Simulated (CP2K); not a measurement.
Consider AlRu.

Input

```
&GLOBAL
  PROJECT alru_scf
  RUN_TYPE ENERGY_FORCE
  PRINT_LEVEL LOW
&END GLOBAL
&FORCE_EVAL
  METHOD QS
  STRESS_TENSOR ANALYTICAL
  &DFT
    BASIS_SET_FILE_NAME BASIS_MOLOPT_UZH
    POTENTIAL_FILE_NAME POTENTIAL_UZH
    &MGRID
      CUTOFF 450
      REL_CUTOFF 60
      NGRIDS 5
    &END MGRID
    &QS
      METHOD GPW
      EPS_DEFAULT 1.0E-10
    &END QS
    &KPOINTS
      SCHEME MONKHORST-PACK 9 9 7
      GAMMA_CENTERED T
      SYMMETRY T
      SYMMETRY_BACKEND SPGLIB
    &END KPOINTS
    &SCF
      SCF_GUESS ATOMIC
      EPS_SCF 1.0E-6
      MAX_SCF 100
      ADDED_MOS 13
      CHOLESKY OFF
      EPS_EIGVAL 1.0E-7
      &DIAGONALIZATION ON
        ALGORITHM STANDARD
      &END DIAGONALIZATION
      &MIXING ON
        METHOD BROYDEN_MIXING
        ALPHA 0.4
        BETA 1.5
        NBUFFER 8
      &END MIXING
      &SMEAR ON
        METHOD FERMI_DIRAC
        ELECTRONIC_TEMPERATURE [K] 580.226
      &END SMEAR
    &END SCF
    &XC
      &XC_FUNCTIONAL
        &GGA_X_PBE
        &END GGA_X_PBE
        &GGA_C_PBE
        &END GGA_C_PBE
      &END XC_FUNCTIONAL
    &END XC
    &PRINT
      &KPOINTS ON
      &END KPOINTS
      &MULLIKEN ON
      &END MULLIKEN
      &MO ON
        ENERGIES T
        OCCUPATION_NUMBERS T
        &EACH
          QS_SCF 0
        &END EACH
        ADD_LAST NUMERIC
      &END MO
      &LOWDIN ON
      &END LOWDIN
      &HIRSHFELD ON
        SHAPE_FUNCTION DENSITY
      &END HIRSHFELD
      &E_DENSITY_CUBE ON
        STRIDE 1
      &END E_DENSITY_CUBE
      &V_HARTREE_CUBE ON
        STRIDE 1
      &END V_HARTREE_CUBE
      &ELF_CUBE ON
        STRIDE 1
      &END ELF_CUBE
    &END PRINT
  &END DFT
  &SUBSYS
    &CELL
      A 2.8507109300 0.0000000000 0.0000000000
      B 0.0000000000 2.8507109300 0.0000000000
      C 0.0000000000 0.0000000000 3.8660285800
      PERIODIC XYZ
    &END CELL
    &COORD
      Al  1.3849494883 1.4694730674 1.9738743461
      Ru  0.0134439527 0.0251945832 0.0535908882
    &END COORD
    &KIND Al
      BASIS_SET TZVP-MOLOPT-PBE-GTH-q3
      POTENTIAL GTH-PBE-q3
    &END KIND
    &KIND Ru
      BASIS_SET TZVP-MOLOPT-PBE-GTH-q16
      POTENTIAL GTH-PBE-q16
    &END KIND
    &PRINT
      &ATOMIC_COORDINATES ON
      &END ATOMIC_COORDINATES
      &CELL ON
      &END CELL
      &SYMMETRY ON
      &END SYMMETRY
    &END PRINT
  &END SUBSYS
  &PRINT
    &FORCES ON
    &END FORCES
    &STRESS_TENSOR ON
    &END STRESS_TENSOR
  &END PRINT
&END FORCE_EVAL
```

Run with:

```sh
OMP_NUM_THREADS=1 cp2k.psmp -i alru_scf.inp -o alru_scf.out
```

Below, planes, directions and counts refer to the conventional cell (a = 2.85 Å, b = 2.85 Å, c = 3.87 Å, α = 90.00°, β = 90.00°, γ = 90.00°).

Space group P1; a generated structure, not necessarily the stable one; changed on purpose from its base cell (atoms moved at random by about 0.05 A); computed pressure about −16 GPa in this cell.

Level of theory: CP2K 2026.2, Kohn-Sham DFT of a periodic cell, PBE, GTH-PBE with UZH-TZVP basis.

Q: What can the converged valence pseudo-density and electron localisation function tell about the bonding?

A: Al–Ru (2.75 Å): ρ at the midpoint is about 0.29 e/Å³; the ELF is about 0.35 at the midpoint (no localised pair shows between them).
Al–Ru (2.82 Å): ρ is about 0.25 e/Å³ halfway; the ELF is about 0.35 at the midpoint (no localised pair shows between them).

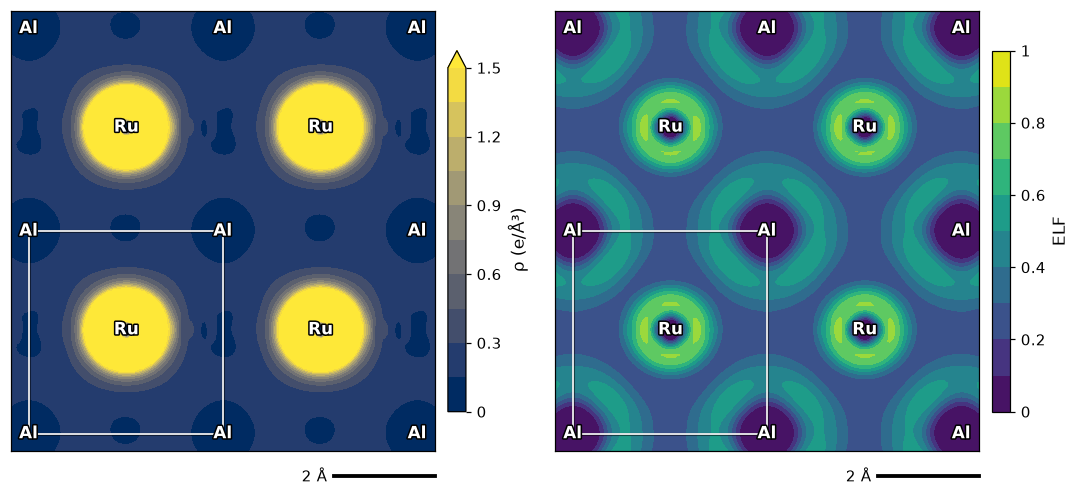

Computed valence pseudo-density and electron localisation function on the (110) plane of the conventional cell, in this order. 

Timing: the PBE single point behind this (2 atoms in its input) needed 79 s (wall time) on one thread of Arm Neoverse V2. The host was shared with other jobs, which can slow a run.
